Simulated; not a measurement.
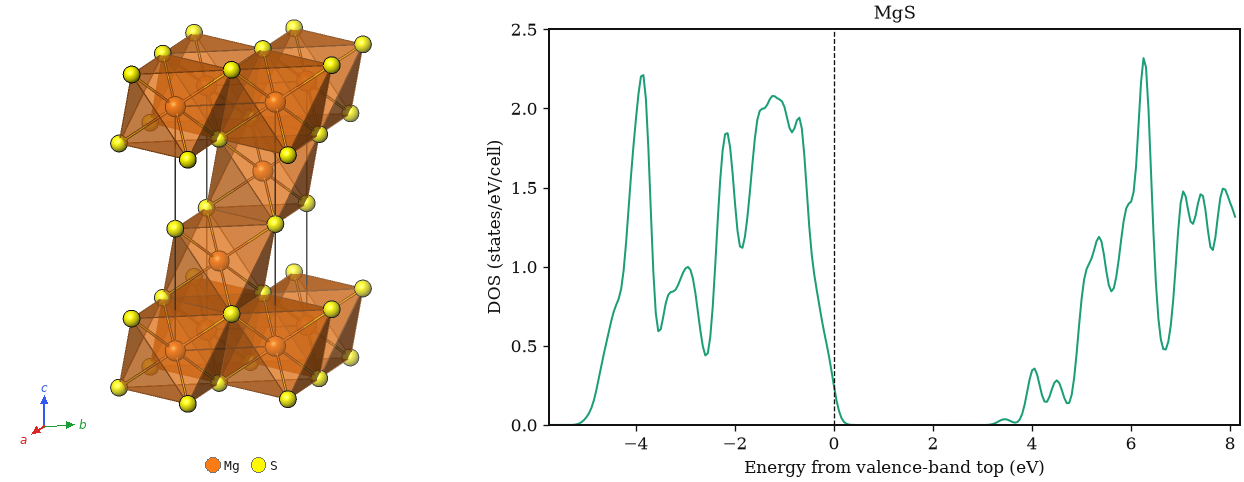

Density of states, beside the structure. Energies are counted from the top of the valence band. The curve is built from the levels of the k mesh with Gaussians 0.3 eV wide, which also blur the band edges.

Structure: MgS, space group R-3m (No. 166), 2 atoms in the cell, rocksalt type, shear (111) strain −0.3%.

DFT, r2SCAN, plane waves, PAW, no spin polarisation, 8×8×8 k mesh, 500 eV cutoff.

> Is there a gap at the Fermi level, and how wide?

There is a gap; over the k points computed it is 3.45 eV (indirect; the smallest direct gap is 4.65 eV).

> How wide is the upper valence band?

The upper group of valence states starts about 4.9 eV under the valence-band top, with a gap beneath it; it holds about 6 electrons a cell.

Timing: the r2SCAN single point behind this (2 atoms in its input) needed 5 s of wall time on 4 threads (processor not recorded). The program was a development build.
